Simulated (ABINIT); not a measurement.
## Run report: TaO₂, optical-spectrum calculation (part 1 of 2)

TaO₂ (3 atoms in the cell), computed with Kohn-Sham DFT of a periodic cell, PBEsol, PseudoDojo NC SR PBEsol v0.4.1 standard, no spin polarisation (ABINIT 10.8.3).

The structure was built on a prototype by a generator; it need not be a known phase.

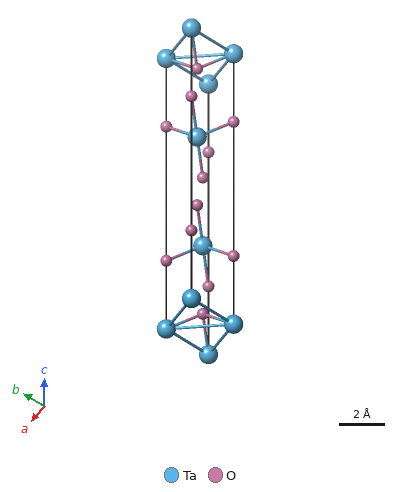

Figure 1. The structure (ball-and-stick view of the cell 3 times as large as that of the calculation, set on its symmetry axes, seen at an oblique angle). An atom can appear more than once, as a periodic image. Near neighbours in the periodic cell (some may lie outside the picture): Ta has 6 O at 2.09 Å and 6 Ta at 3.06 Å; O has 3 Ta at 2.09 Å.

### Input
```
# Datasets
ndtset 3

# Pseudopotentials
pp_dirpath "./"
pseudos "Ta.upf, O.upf"

# Structure
acell 4.9453222294 4.9453222294 4.9453222308 Angstrom
rprim
     0.3089874368     0.1783939790     0.9341853949
    -0.3089874368     0.1783939790     0.9341853949
     0.0000000000    -0.3567879599     0.9341853947
ntypat 2
znucl 73 8
natom 3
typat 1 2 2
xred
            0.0            0.0            0.0
   0.2520000000   0.2520000000   0.2520000000
   0.7480000000   0.7480000000   0.7480000000

# Plane-wave basis
ecut 36.0

# k points
ngkpt 8 8 8
nshiftk 1
shiftk 0.0 0.0 0.0
istwfk *1

# Exchange and correlation
ixc -116133

# Bands and occupations
occopt 3
tsmear 0.05 eV

# SCF cycle
nstep 80

# Output
iomode 3
prteig 0
prtebands 0

# Dataset 1: ground state
nband1 17
tolvrs1 1.0e-12
prtden1 1
prtwf1 0
kptopt1 1

# Dataset 2: empty bands at fixed density
iscf2 -3
getden2 1
nband2 24
nbdbuf2 4
tolwfr2 1.0e-12
nstep2 120
prtden2 0
kptopt2 1

# Dataset 3: wave functions and velocity matrix elements in the full zone
optdriver3 8
wfk_task3 "wfk_optics_fullbz"
getwfk3 2
nband3 20
kptopt3 1
prtevk3 1
inclvkb3 2
```

### File optic.abi
```
&FILES
 ddkfile_1 = 'runo_DS3_1_EVK.nc',
 ddkfile_2 = 'runo_DS3_2_EVK.nc',
 ddkfile_3 = 'runo_DS3_3_EVK.nc',
 wfkfile = 'runo_DS3_WFK.nc'
/
&PARAMETERS
 broadening = 0.007350,
 domega = 0.002,
 maxomega = 0.8,
 scissor = 0.000000,
 tolerance = 0.002
/
&COMPUTATIONS
 num_lin_comp = 2,
 lin_comp = 11,33,
 num_nonlin_comp = 0
/
```

Machine: 1 thread of Intel Xeon @ 2.50GHz (Skylake/Cascade Lake), 96 GiB of memory available, shared host.

Launched with:
```bash
abinit run.abi > log 2>&1
optic optic.abi > optic.log 2>&1
```

### Output
```
.Version 10.8.3 of ABINIT
 DATASET    1 : space group R-3 m (#166); Bravais hR (rhombohedral)
================================================================================
 Values of the parameters that define the memory need for DATASET  1.
     intxc =       0    ionmov =       0      iscf =       7    lmnmax =       8
     lnmax =       8     mgfft =      54  mpssoang =       4    mqgrid =    3001
     natom =       3  nloc_mem =       1    nspden =       1   nspinor =       1
    nsppol =       1      nsym =      12    n1xccc =    2501    ntypat =       2
    occopt =       3   xclevel =       2
       mpw =        2617          nfft =      157464          nkpt =          65
================================================================================
================================================================================

 DATASET    2 : space group R-3 m (#166); Bravais hR (rhombohedral)
================================================================================
 Values of the parameters that define the memory need for DATASET  2.
     intxc =       0    ionmov =       0      iscf =      -3    lmnmax =       8
     lnmax =       8     mgfft =      54  mpssoang =       4    mqgrid =    3001
     natom =       3  nloc_mem =       1    nspden =       1   nspinor =       1
    nsppol =       1      nsym =      12    n1xccc =    2501    ntypat =       2
    occopt =       3   xclevel =       2
       mpw =        2617          nfft =      157464          nkpt =          65
================================================================================
================================================================================

 DATASET    3 : space group R-3 m (#166); Bravais hR (rhombohedral)
================================================================================
 Values of the parameters that define the memory need for DATASET  3.
     intxc =       0    ionmov =       0      iscf =       7    lmnmax =       8
     lnmax =       8     mgfft =      54  mpssoang =       4    mqgrid =    3001
     natom =       3  nloc_mem =       1    nspden =       1   nspinor =       1
    nsppol =       1      nsym =      12    n1xccc =    2501    ntypat =       2
    occopt =       3   xclevel =       2
       mpw =        2617          nfft =      157464          nkpt =          65
================================================================================
================================================================================

--------------------------------------------------------------------------------
------------- Echo of variables that govern the present computation ------------
--------------------------------------------------------------------------------
 -outvars: echo values of preprocessed input variables --------
            acell      9.3453046179E+00  9.3453046179E+00  9.3453046206E+00 Bohr
              amu      1.80947900E+02  1.59994000E+01
             ecut      3.60000000E+01 Hartree
           getden1          0
           getden2          1
           getden3          0
           getwfk1          0
           getwfk2          0
           getwfk3          2
             iscf1          7
             iscf2         -3
             iscf3          7
                       outvar_i_n : Printing only first  50 k-points.
              ixc     -116133
           jdtset        1    2    3
                       outvar_i_n : Printing only first  50 k-points.
         kptrlatt        8    0    0      0    8    0      0    0    8
          kptrlen      4.62013075E+01
            natom           3
            nband1         17
            nband2         24
            nband3         20
           nbdbuf1          0
           nbdbuf2          4
           nbdbuf3          0
           ndtset           3
            ngfft          54      54      54
             nkpt          65
            nstep1         80
            nstep2        120
            nstep3         80
             nsym          12
           ntypat           2
                       prtocc : prtvol=0, do not print more k-points.
                       prtocc : prtvol=0, do not print more k-points.
                       prtocc : prtvol=0, do not print more k-points.
           occopt           3
        optdriver1          0
        optdriver2          0
        optdriver3          8
           prtden1          1
           prtden2          0
           prtden3          1
        prtebands           0
           prteig           0
           prtevk1          0
           prtevk2          0
           prtevk3          1
            prtwf1          0
            prtwf2          1
            prtwf3          1
            rprim      3.0898743680E-01  1.7839397900E-01  9.3418539490E-01
                      -3.0898743680E-01  1.7839397900E-01  9.3418539490E-01
                       0.0000000000E+00 -3.5678795990E-01  9.3418539470E-01
          spgroup         166
           tolvrs1     1.00000000E-12
           tolvrs2     0.00000000E+00
           tolvrs3     0.00000000E+00
           tolwfr1     0.00000000E+00
           tolwfr2     1.00000000E-12
           tolwfr3     0.00000000E+00
           tsmear      1.83746611E-03 Hartree
            typat      1  2  2
         wfk_task1          0
         wfk_task2          0
         wfk_task3          7
                       outvars : Printing only first  50 k-points.
           xangst      0.0000000000E+00  0.0000000000E+00  0.0000000000E+00
                       1.3043373030E-18 -2.4936952482E-09  3.4926049367E+00
                       5.7446135022E-17 -7.4019207591E-09  1.0366938463E+01
            xcart      0.0000000000E+00  0.0000000000E+00  0.0000000000E+00
                       2.4648402786E-18 -4.7124010605E-09  6.6000667964E+00
                       1.0855746218E-16 -1.3987603040E-08  1.9590674459E+01
             xred      0.0000000000E+00  0.0000000000E+00  0.0000000000E+00
                       2.5200000000E-01  2.5200000000E-01  2.5200000000E-01
                       7.4800000000E-01  7.4800000000E-01  7.4800000000E-01
            znucl       73.00000    8.00000

================================================================================

 chkinp: Checking input parameters for consistency, jdtset=   1.

 chkinp: Checking input parameters for consistency, jdtset=   2.

 chkinp: Checking input parameters for consistency, jdtset=   3.

================================================================================
== DATASET  1 ==================================================================

--- !DatasetInfo
iteration_state: {dtset: 1, }
dimensions: {natom: 3, nkpt: 65, mband: 17, nsppol: 1, nspinor: 1, nspden: 1, mpw: 2617, }
cutoff_energies: {ecut:  36.0, pawecutdg:  -1.0, }
electrons: {nelect:   2.50000000E+01, charge:   0.00000000E+00, occopt:   3.00000000E+00, tsmear:   1.83746611E-03, }
meta: {optdriver: 0, ionmov: 0, optcell: 0, iscf: 7, paral_kgb: 0, }
...

 Real(R)+Recip(G) space primitive vectors, cartesian coordinates (Bohr,Bohr^-1):
 R(1)=  2.8875817  1.6671461  8.7302471  G(1)=  0.1731553  0.0999712  0.0381814
 R(2)= -2.8875817  1.6671461  8.7302471  G(2)= -0.1731553  0.0999712  0.0381814
 R(3)=  0.0000000 -3.3342922  8.7302471  G(3)=  0.0000000 -0.1999425  0.0381814
 Unit cell volume ucvol=  2.5216553E+02 bohr^3
 Angles (23,13,12)=  3.59964386E+01  3.59964386E+01  3.59964387E+01 degrees

 getcut: wavevector=  0.0000  0.0000  0.0000  ngfft=  54  54  54
         ecut(hartree)=     36.000   => boxcut(ratio)=   2.13950

--- Pseudopotential description ------------------------------------------------
- pspini: atom type   1  psp file is ./Ta.upf
  73.00000  13.00000  180301                  znucl, zion, pspdat
12 -116133 3 -1 1432                          pspcod,pspxc,lmax,lloc,mmax
     nproj     2     2     2     2

- pspini: atom type   2  psp file is ./O.upf
   8.00000   6.00000  180301                  znucl, zion, pspdat
12 -116133 2 -1 936                           pspcod,pspxc,lmax,lloc,mmax
     nproj     2     2     1     0

   8.54150215E+02                                ecore*ucvol(ha*bohr**3)
--------------------------------------------------------------------------------

================================================================================

--- !BeginCycle
iteration_state: {dtset: 1, }
solver: {iscf: 7, nstep: 80, nline: 4, wfoptalg: 0, }
tolerances: {tolvrs: 1.00E-12, }
...

     iter   Etot(hartree)      deltaE(h)  residm     vres2
 ETOT  1  -97.846603754941    -9.785E+01 1.835E-01 3.176E+03
 ETOT  2  -97.239737914453     6.069E-01 6.095E-02 1.085E+04
 ETOT  3  -98.137970468002    -8.982E-01 1.084E-02 1.949E+02
 ETOT  4  -98.145814559933    -7.844E-03 3.494E-02 6.425E+01
 ETOT  5  -98.148064292489    -2.250E-03 3.052E-03 8.586E+00
 ETOT  6  -98.148679399148    -6.151E-04 3.423E-03 6.715E-01
 ETOT  7  -98.148729359373    -4.996E-05 5.300E-03 9.853E-02
 ETOT  8  -98.148735523964    -6.165E-06 2.157E-03 6.276E-04
 ETOT  9  -98.148735593724    -6.976E-08 2.171E-03 2.167E-06
 ETOT 10  -98.148735593857    -1.336E-10 8.266E-04 4.030E-07
 ETOT 11  -98.148735593900    -4.233E-11 8.926E-04 4.531E-09
 ETOT 12  -98.148735593902    -2.203E-12 4.440E-04 3.463E-11
 ETOT 13  -98.148735593899     2.942E-12 4.896E-04 5.829E-12
 ETOT 14  -98.148735593900    -8.100E-13 2.638E-04 5.628E-14

 At SCF step   14       vres2   =  5.63E-14 < tolvrs=  1.00E-12 =>converged.

 Cartesian components of stress tensor (hartree/bohr^3)
  sigma(1 1)=  3.93331106E-04  sigma(3 2)=  1.15231554E-11
  sigma(2 2)=  3.93331128E-04  sigma(3 1)=  0.00000000E+00
  sigma(3 3)=  2.77944613E-04  sigma(2 1)=  0.00000000E+00
```
